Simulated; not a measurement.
Geometry relaxation, with input and output: GeSi$_{16}$ (part 2 of 2)

GeSi$_{16}$ (defect cell, 17 atoms in the cell); DFT LDA, scalar-relativistic, plane waves, PAW, PAW set soft_1, no spin polarisation; cutoff 420 eV, 2×2×2 k-mesh, Gaussian smearing of 0.05 eV. It belongs to a series of runs on one base structure; here: end point A relaxed.

Geometry of the input (Å; fractional positions):
```
0.0000  5.4300  5.4300
5.4300  0.0000  5.4300
5.4300  5.4300  0.0000
Si 0.0000  0.0000  0.0000
Si 0.1250  0.1250  0.1250
Si -0.0000  0.0000  0.5000
Si 0.1250  0.1250  0.6250
Si -0.0000  0.5000  0.0000
Si 0.1250  0.6250  0.1250
Si -0.0000  0.5000  0.5000
Si 0.1250  0.6250  0.6250
Si 0.5000  -0.0000  0.0000
Si 0.6250  0.1250  0.1250
Si 0.5000  0.0000  0.5000
Si 0.6250  0.1250  0.6250
Si 0.5000  0.5000  0.0000
Si 0.6250  0.6250  0.1250
Si 0.5000  0.5000  0.5000
Si 0.6250  0.6250  0.6250
Ge 0.8131  0.3024  0.0625
```

## Output, continued
```
--- Per-component energies (eV) ---
  E_band       = -59.338182
  E_kinetic    = 757.634470
  E_local      = -3484.677220  (includes V_loc(G=0)·N_el)
  E_nonlocal   = 600.554733
  E_hartree    = 1616.132985
  E_xc         = -973.653142
  E_vxc        = -842.230893  (∫ρ·V_xc dr)
  E_paw        = -9691.235920  (= ΣΔE_a)
  E_vpaw       = -322.883824  (= ΣTr[D̂ρ^β])
  E_aug_tail   = 0.000592  (compensation charges beyond the density's cutoff)
  E_ewald      = -2777.748650
  E_core_change = 3.257619  (= ΣΔE_core)
  E_smearing   = -0.004466  (= −TS)
  E_closure    = 0.000000  (closes the sum)
  Σ components = -13949.738999   (vs F -13949.738999, Δ=0.00e0)
--- Forces (eV/Å), atoms counted from 1 ---
  atom   1  Si     0.01870417    -0.00226001    -0.00365166
  atom   2  Si     0.00876598    -0.00795827    -0.00491151
  atom   3  Si    -0.02123359     0.00471818    -0.00873083
  atom   4  Si    -0.00006979    -0.00468018    -0.01070227
  atom   5  Si    -0.00874748    -0.01885309     0.00033390
  atom   6  Si    -0.01171644    -0.00657732    -0.00213407
  atom   7  Si     0.02284953     0.00341679     0.00953343
  atom   8  Si     0.00675026     0.02111010     0.00827138
  atom   9  Si    -0.00288925     0.00750837    -0.01160885
  atom  10  Si    -0.00340706     0.00311701     0.01797741
  atom  11  Si    -0.01236732     0.00610395    -0.00048140
  atom  12  Si     0.01030583    -0.00550626     0.02164697
  atom  13  Si    -0.00475773     0.00667492     0.01067191
  atom  14  Si     0.00063543     0.01858773    -0.00993083
  atom  15  Si     0.00852948    -0.02048903     0.00874295
  atom  16  Si    -0.00782458    -0.00515427    -0.02166582
  atom  17  Ge    -0.00353981     0.00024290    -0.00337330
  max |Σ_I F_I| component: 1.26e-5 eV/Å
--- Band table (eV; the first three rows and the last of 8) ---
  k-point 0: bands = ["-17.6518", "-17.6517", "-17.5131", "-17.5129", "-17.5044", "-5.9278", "-3.5831", "-3.1477", "-3.1454", "-2.9688", "-2.3030", "-1.3795", "-1.2805", "-1.2795", "-1.1427", "-1.1410", "-0.9232", "-0.3463", "-0.2025", "-0.2009", "2.9284", "3.2174", "3.2175", "3.9359", "3.9362", "4.0809", "4.9026", "4.9434", "4.9437", "5.0687", "5.4619", "5.4626", "5.5555", "5.5572", "5.8089", "5.9477", "6.6594", "6.6744", "6.6770", "7.1169", "7.1196", "7.4152", "7.4163", "7.9265", "7.9450", "8.0950", "8.0957", "8.3395", "8.3419", "9.0633", "9.2360", "9.5009", "9.7354", "9.7358", "9.7563", "9.7565"]
  k-point 1: bands = ["-17.6518", "-17.6517", "-17.5131", "-17.5129", "-17.5044", "-5.5975", "-4.4211", "-3.0476", "-2.9118", "-2.9083", "-2.6185", "-2.4887", "-2.4875", "-1.2836", "-0.0589", "0.2283", "0.2321", "0.4236", "0.4249", "2.2913", "2.3960", "2.8172", "2.9567", "3.0122", "3.0131", "3.1364", "3.1376", "3.5550", "3.5551", "4.4734", "4.4737", "4.6806", "4.8157", "5.4303", "5.9467", "5.9468", "5.9894", "5.9928", "7.0294", "7.6358", "7.6393", "8.3340", "8.3904", "8.3909", "8.5658", "8.8427", "8.8452", "9.0331", "10.2524", "10.2533", "10.5534", "10.9571", "10.9587", "11.2427", "11.2440", "11.7279"]
  k-point 2: bands = ["-17.6518", "-17.6517", "-17.5131", "-17.5129", "-17.5044", "-5.5253", "-4.5667", "-3.2486", "-2.9494", "-2.7376", "-2.5979", "-2.5527", "-2.4486", "-0.4132", "-0.3064", "0.1312", "0.3063", "0.3714", "0.4444", "1.3194", "2.4254", "2.4739", "2.7322", "2.8586", "3.1364", "3.2364", "3.2416", "4.1616", "4.2065", "4.3329", "4.4583", "4.5487", "4.7043", "5.7137", "5.7709", "5.7856", "5.8873", "6.3896", "6.7405", "7.4228", "7.9046", "8.0513", "8.2481", "8.4695", "8.5021", "9.6131", "9.6535", "9.9371", "9.9724", "10.1243", "10.5117", "10.6869", "10.7551", "10.8018", "11.1923", "11.3198"]
  k-point 7: bands = ["-17.6518", "-17.6517", "-17.5131", "-17.5129", "-17.5044", "-5.5252", "-4.5669", "-3.2485", "-2.9491", "-2.7377", "-2.5977", "-2.5527", "-2.4486", "-0.4130", "-0.3065", "0.1312", "0.3060", "0.3715", "0.4443", "1.3192", "2.4253", "2.4739", "2.7322", "2.8590", "3.1364", "3.2365", "3.2417", "4.1618", "4.2066", "4.3328", "4.4582", "4.5485", "4.7043", "5.7140", "5.7710", "5.7858", "5.8870", "6.3896", "6.7406", "7.4226", "7.9046", "8.0510", "8.2480", "8.4697", "8.5021", "9.6132", "9.6535", "9.9371", "9.9724", "10.1243", "10.5117", "10.6869", "10.7551", "10.8014", "11.1925", "11.3196"]
--- Relaxed structure (8 steps of the walk, 8 accepted, 0 SCFs on fresh bases) ---
  F+E_penalty+E_count = -13949.73899923 eV   max|allowed force component| = 2.285e-2 eV/Å
  atoms:
    - { symbol: Si, position: [0.011700263323712644, -0.032029261641386114, 0.008298521058356875] }
    - { symbol: Si, position: [0.15661997535037853, 0.11276570886951182, 0.11663964171698057] }
    - { symbol: Si, position: [0.016153615598970977, -0.00261874865978375, 0.4882544626153299] }
    - { symbol: Si, position: [0.12735275046127487, 0.1081103365312272, 0.6368500442857562] }
    - { symbol: Si, position: [0.011783079729923263, 0.5108773026315541, 0.00845859086816142] }
    - { symbol: Si, position: [0.10436864908674554, 0.6039217929426233, 0.18702011133168994] }
    - { symbol: Si, position: [-0.021789946540375194, 0.47724208498594894, 0.5655181516045158] }
    - { symbol: Si, position: [0.12707880395706933, 0.6265750951562836, 0.6366311650462277] }
    - { symbol: Si, position: [0.5206748894769955, 0.020285284986129692, -0.062005475252017994] }
    - { symbol: Si, position: [0.6133640168522012, 0.11294656503122086, 0.11669308172143472] }
    - { symbol: Si, position: [0.49770893137805683, -0.0026984427030253277, 0.4881496974838784] }
    - { symbol: Si, position: [0.6468963308559623, 0.1459042594822178, 0.5595038250106396] }
    - { symbol: Si, position: [0.4684293095202896, 0.5109686720244033, 0.008364440978224197] }
    - { symbol: Si, position: [0.6133195023104148, 0.6560761540654423, 0.11652670933589093] }
    - { symbol: Si, position: [0.4979960782020377, 0.5152225795846077, 0.48836673259145935] }
    - { symbol: Si, position: [0.6089436754980784, 0.6267458193153117, 0.6367235112640377] }
    - { symbol: Ge, position: [0.8125390749382647, 0.3120739973977139, 0.06246358833943477] }
```

## Trajectory as extended XYZ (Å, eV, eV/Å), 6 of the 8 frames kept, from step=1 to step=8
```
17
Lattice="0.0000 5.4300 5.4300 5.4300 0.0000 5.4300 5.4300 5.4300 0.0000" Properties=species:S:1:pos:R:3:forces:R:3 step=1 energy=-13948.28367
Si    0.0000    0.0000    0.0000   -3.3964   0.7389  -0.6212
Si    1.3575    1.3575    1.3575   -0.3805   2.6385   0.6142
Si    2.7150    2.7150    0.0000    0.0991   0.0476  -0.1065
Si    4.0725    4.0725    1.3575   -0.0717  -0.1088   0.1063
Si    2.7150    0.0000    2.7150    0.4185   0.3026   2.0275
Si    4.0725    1.3575    4.0725    0.2437   0.2694  -0.2977
Si    5.4300    2.7150    2.7150    0.1258   0.1210  -0.1201
Si    6.7875    4.0725    4.0725   -0.0972  -0.0921   0.0269
Si    0.0000    2.7150    2.7150   -0.2998  -0.2659   0.2449
Si    1.3575    4.0725    4.0725   -0.5948  -0.7360  -3.3394
Si    2.7150    5.4300    2.7150    0.1058   0.1088  -0.0698
Si    4.0725    6.7875    4.0725   -0.1202  -0.1213   0.1253
Si    2.7150    2.7150    5.4300    0.5937  -2.5541  -0.3627
Si    4.0725    4.0725    6.7875    1.9947  -0.3057   0.4007
Si    5.4300    5.4300    5.4300    0.0256   0.0918  -0.0961
Si    6.7875    6.7875    6.7875   -0.1059  -0.0449   0.0982
Ge    1.9810    4.7545    6.0572    1.4595  -0.0899   1.3696
17
Lattice="0.0000 5.4300 5.4300 5.4300 0.0000 5.4300 5.4300 5.4300 0.0000" Properties=species:S:1:pos:R:3:forces:R:3 step=2 energy=-13949.37340
Si   -0.0769    0.0311   -0.0261   -1.3819   0.3720  -0.3279
Si    1.3332    1.4277    1.3939   -0.2400   1.1023   0.3167
Si    2.7004    2.7281    0.0063   -0.0221  -0.0553   0.0302
Si    4.0527    4.0799    1.3461    0.0556   0.0242  -0.0210
Si    2.7511    0.0290    2.7817    0.2269   0.1951   0.8385
Si    4.1511    1.4387    3.9903    0.0107  -0.0067   0.0218
Si    5.4926    2.7801    2.6483    0.1394   0.1506  -0.1578
Si    6.7967    4.0860    4.0806    0.0290   0.0240  -0.0555
Si   -0.0822    2.6341    2.7938    0.0227   0.0046   0.0098
Si    1.3319    4.0408    3.9962   -0.3186  -0.3713  -1.3628
Si    2.7031    5.4229    2.6957   -0.0210  -0.0249   0.0556
Si    4.0058    6.7227    4.1352   -0.1580  -0.1493   0.1400
Si    2.7517    2.6453    5.4055    0.3067  -1.0679  -0.2325
Si    4.1390    4.0428    6.8231    0.8234  -0.1941   0.2200
Si    5.4379    5.4168    5.4397   -0.0557  -0.0243   0.0284
Si    6.7939    6.7751    6.7728    0.0305   0.0552  -0.0223
Ge    1.9991    4.7534    6.0742    0.5523  -0.0341   0.5187
17
Lattice="0.0000 5.4300 5.4300 5.4300 0.0000 5.4300 5.4300 5.4300 0.0000" Properties=species:S:1:pos:R:3:forces:R:3 step=4 energy=-13949.72982
Si   -0.1365    0.1041   -0.0956    0.0343  -0.0238  -0.0008
Si    1.2658    1.4837    1.4646   -0.0090  -0.0130  -0.0463
Si    2.6484    2.7299    0.0588    0.0055   0.0368  -0.0034
Si    4.0524    4.1328    1.2936   -0.0311   0.0006   0.0006
Si    2.8165    0.0948    2.8293   -0.0413  -0.0116   0.0104
Si    4.2652    1.5542    3.8714   -0.0025  -0.0062   0.0099
Si    5.6243    2.9119    2.5162    0.0580   0.0590  -0.0597
Si    6.8486    4.1377    4.0829   -0.0067  -0.0079   0.0403
Si   -0.2013    2.5188    2.9078    0.0102   0.0057  -0.0027
Si    1.2628    3.9676    3.9367   -0.0030   0.0269   0.0330
Si    2.6507    5.3700    2.6954    0.0010  -0.0003  -0.0315
Si    3.8737    6.5910    4.2669   -0.0597  -0.0589   0.0580
Si    2.8218    2.5901    5.3382   -0.0473   0.0101  -0.0080
Si    4.1860    3.9772    6.8882    0.0119   0.0147  -0.0392
Si    5.4401    5.3651    5.4915    0.0403   0.0079  -0.0069
Si    6.8464    6.7732    6.7209   -0.0039  -0.0374   0.0059
Ge    2.0162    4.7523    6.0903    0.0432  -0.0026   0.0404
17
Lattice="0.0000 5.4300 5.4300 5.4300 0.0000 5.4300 5.4300 5.4300 0.0000" Properties=species:S:1:pos:R:3:forces:R:3 step=5 energy=-13949.73669
Si   -0.1312    0.1121   -0.1082    0.0248  -0.0346   0.0205
Si    1.2542    1.4844    1.4661    0.0138  -0.0142  -0.0362
Si    2.6438    2.7344    0.0694   -0.0206   0.0416   0.0109
Si    4.0524    4.1464    1.2831   -0.0485   0.0047  -0.0096
Si    2.8176    0.1013    2.8349   -0.0253  -0.0168  -0.0029
Si    4.2815    1.5719    3.8536    0.0045   0.0196  -0.0313
Si    5.6502    2.9393    2.4876    0.0074   0.0041  -0.0009
Si    6.8543    4.1405    4.0898    0.0206   0.0261   0.0359
Si   -0.2192    2.5013    2.9243   -0.0321  -0.0179   0.0054
Si    1.2499    3.9604    3.9415    0.0190   0.0357   0.0242
Si    2.6408    5.3565    2.6949   -0.0106  -0.0048  -0.0481
Si    3.8449    6.5637    4.2929   -0.0007  -0.0045   0.0072
Si    2.8229    2.5887    5.3270   -0.0353   0.0127   0.0139
Si    4.1918    3.9713    6.8897   -0.0023   0.0173  -0.0242
Si    5.4470    5.3622    5.4968    0.0357  -0.0261   0.0214
Si    6.8564    6.7683    6.7167    0.0119  -0.0408  -0.0216
Ge    2.0236    4.7519    6.0972    0.0379  -0.0023   0.0355
17
Lattice="0.0000 5.4300 5.4300 5.4300 0.0000 5.4300 5.4300 5.4300 0.0000" Properties=species:S:1:pos:R:3:forces:R:3 step=7 energy=-13949.73900
Si   -0.1289    0.1086   -0.1104    0.0187  -0.0023  -0.0037
Si    1.2457    1.4838    1.4628    0.0087  -0.0079  -0.0049
Si    2.6370    2.7389    0.0735   -0.0212   0.0047  -0.0087
Si    4.0451    4.1496    1.2786   -0.0001  -0.0047  -0.0107
Si    2.8200    0.1099    2.8380   -0.0087  -0.0188   0.0004
Si    4.2948    1.5822    3.8460   -0.0117  -0.0066  -0.0021
Si    5.6622    2.9524    2.4731    0.0228   0.0034   0.0095
Si    6.8592    4.1469    4.0923    0.0068   0.0211   0.0083
Si   -0.2265    2.4906    2.9374   -0.0029   0.0075  -0.0116
Si    1.2469    3.9642    3.9439   -0.0034   0.0031   0.0180
Si    2.6360    5.3532    2.6879   -0.0124   0.0061  -0.0005
Si    3.8304    6.5508    4.3049    0.0103  -0.0055   0.0216
Si    2.8200    2.5890    5.3181   -0.0047   0.0067   0.0106
Si    4.1952    3.9631    6.8928    0.0007   0.0186  -0.0099
Si    5.4495    5.3559    5.5018    0.0085  -0.0205   0.0087
Si    6.8606    6.7640    6.7098   -0.0078  -0.0052  -0.0217
Ge    2.0337    4.7513    6.1066   -0.0035   0.0002  -0.0034
17
Lattice="0.0000 5.4300 5.4300 5.4300 0.0000 5.4300 5.4300 5.4300 0.0000" Properties=species:S:1:pos:R:3:forces:R:3 step=8 energy=-13949.73900
Si   -0.1289    0.1086   -0.1104    0.0187  -0.0023  -0.0037
Si    1.2457    1.4838    1.4628    0.0088  -0.0080  -0.0049
Si    2.6370    2.7389    0.0735   -0.0212   0.0047  -0.0087
Si    4.0451    4.1496    1.2786   -0.0001  -0.0047  -0.0107
Si    2.8200    0.1099    2.8380   -0.0087  -0.0189   0.0003
Si    4.2948    1.5822    3.8460   -0.0117  -0.0066  -0.0021
Si    5.6622    2.9524    2.4731    0.0228   0.0034   0.0095
Si    6.8592    4.1469    4.0923    0.0067   0.0211   0.0083
Si   -0.2265    2.4906    2.9374   -0.0029   0.0075  -0.0116
Si    1.2469    3.9642    3.9439   -0.0034   0.0031   0.0180
Si    2.6360    5.3532    2.6879   -0.0124   0.0061  -0.0005
Si    3.8304    6.5508    4.3049    0.0103  -0.0055   0.0216
Si    2.8200    2.5890    5.3181   -0.0048   0.0067   0.0107
Si    4.1952    3.9631    6.8928    0.0006   0.0186  -0.0099
Si    5.4495    5.3559    5.5018    0.0085  -0.0205   0.0087
Si    6.8606    6.7640    6.7098   -0.0078  -0.0052  -0.0217
Ge    2.0337    4.7513    6.1066   -0.0035   0.0002  -0.0034
```

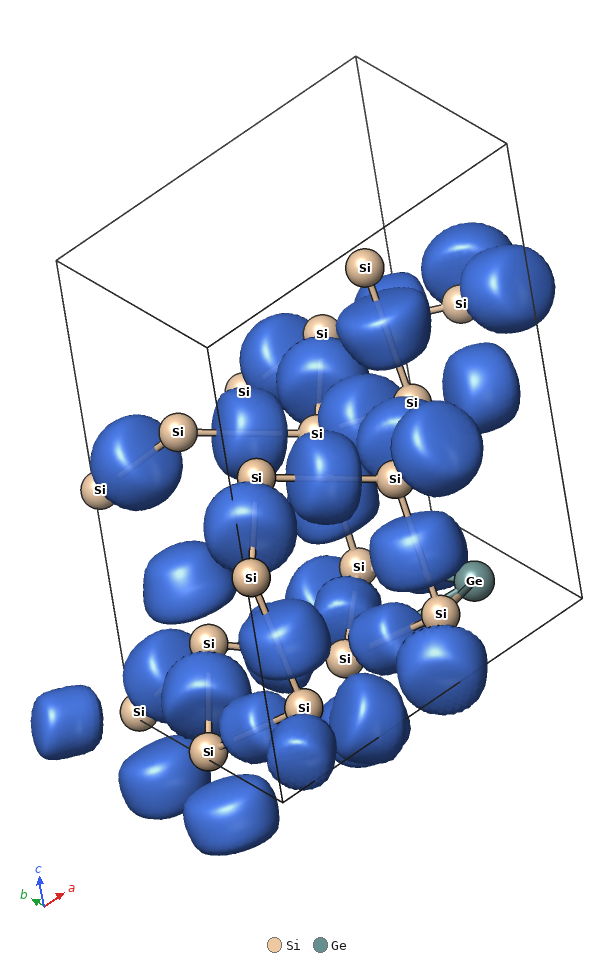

**Figure 1.** Isosurface of the electron localisation function at 0.75 (blue), seen slightly off an axis. Core shells and regions of very low density are left out. Sticks mark near contacts. The outline is the calculation cell. Values along some short contacts: Si–Si (2.31 Å): the ELF peaks at about 0.95 between the atoms, as expected for localised, shared-pair bonding. Si–Ge (2.43 Å): the ELF is about 0.55 at the midpoint. The fields are those of the smooth PAW valence density.

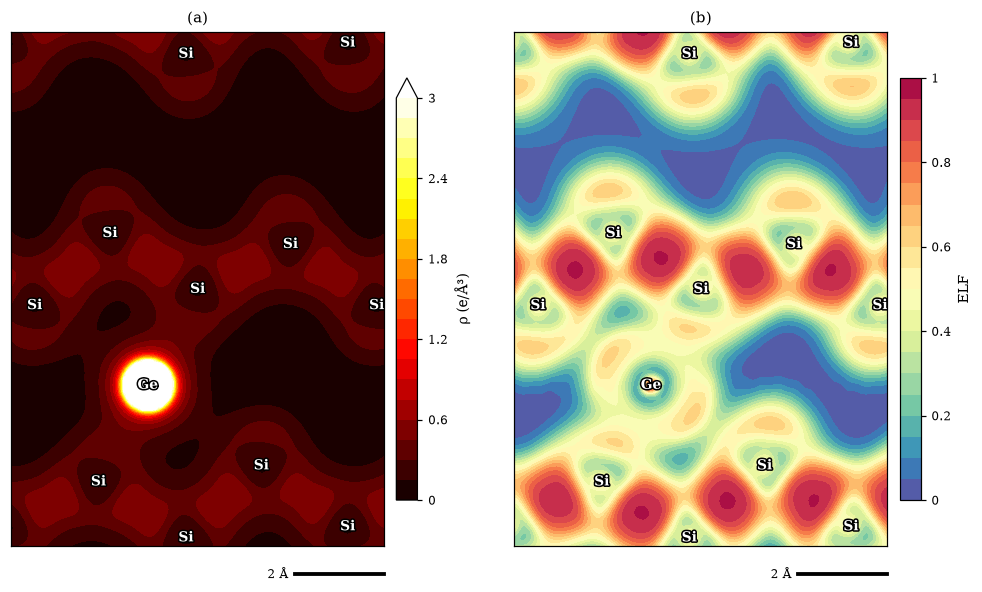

**Figure 2.** (a) valence pseudo-density; (b) electron localisation function on the (11̄0) plane of the calculation cell. Atoms in the plane: Si and Ge. Si–Ge (2.43 Å): ρ at the midpoint is about 0.42 e/Å³; the ELF is about 0.55 at the midpoint. Si–Si (2.37 Å): ρ at the midpoint is about 0.54 e/Å³, a local maximum along the line; the ELF peaks at about 0.95 between the atoms, which marks localised, shared-pair bonding. Away from the nuclei the density in this plane falls to 0.02 e/Å³ at its lowest. The strong features right at Ge lie inside the PAW spheres (semicore, d or f shells) and say nothing about bonding.

## Summary

| quantity | value |
| --- | --- |
| outcome | converged |
| electrons treated | 78 |
| free energy | −13949.7390 eV |
| Fermi energy | 7.067 eV |
| final volume | 320.21 Å³ |
| largest force (length of the vector) at the end | 0.025 eV/Å |
| hardware | 1 thread of AMD EPYC (Zen 5), 64 GiB of memory available, shared host |
| wall time | 17 s |
| peak memory | 0.56 GiB |

Warnings of the run: the PAW datasets were made with another functional. The k-point mesh may be coarse for a cell of this size, so the results may not be converged.
